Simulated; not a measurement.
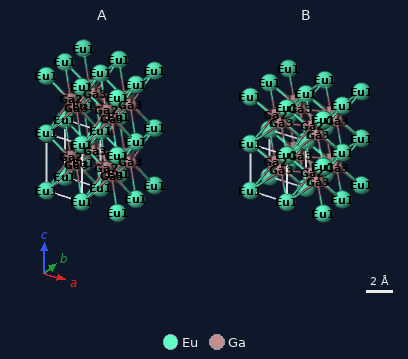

Two geometries of crystalline EuGa$_{2}$ (a generated structure, set up in P6/mmm), drawn at one scale. One is the start of a relaxation, the other its converged end. The picture is a ball-and-stick view of the cell of the calculation, repeated 2 × 2 × 2 with one cell outlined, seen slightly off an axis.

Theory: DFT PBEsol, scalar-relativistic, plane waves, PAW. (plane-wave cutoff 420 eV; k-point mesh 9 × 9 × 8; occupations gaussian; smearing width 0.05 eV; collinear spin; cell and atoms relaxed; force threshold 0.005 eV/Å; at most 80 steps)

Which one is relaxed?

Answer. Structure B is the relaxed one. The energy falls by 41.5 meV per atom in 6 accepted moves (9 points after the start). All forces vanish by symmetry, so only the cell relaxes. The pressure goes from −3.81 to −0.04 GPa. The line search rejected the trial steps at points 6, 7 of the run, counted from 0. The SCF was repeated once at an unchanged geometry on a basis and grid sized afresh for the cell, which shifted the energy by 0.7 meV per atom at most. No atom moves by more than 0.005 Å relative to the cell. The drawn cell changes as follows: a = b 4.302 → 4.417 Å (+2.7 %), c 4.658 → 3.809 Å (−18.2 %); the volume changes by −13.8 %. Among the contacts that change: Eu1–Ga2 3.405 → 3.183 Å, Ga2–Ga3 2.484 → 2.550 Å. The space group stays P6/mmm (No. 191).

Limits of the set-up: 4f states are treated without a Hubbard U.

The PBEsol cell relaxation behind this (3 atoms in its input) took 31 s of wall time on 8 threads of Arm Neoverse V2, with a peak memory of 0.62 GiB. Command: `dft run input.yaml --threads 8 --pin off --max-ram 14336MiB --backend cpu --events-out ev --progress --plain --runs-dir out`. The host was shared with other jobs. The program was a development build.
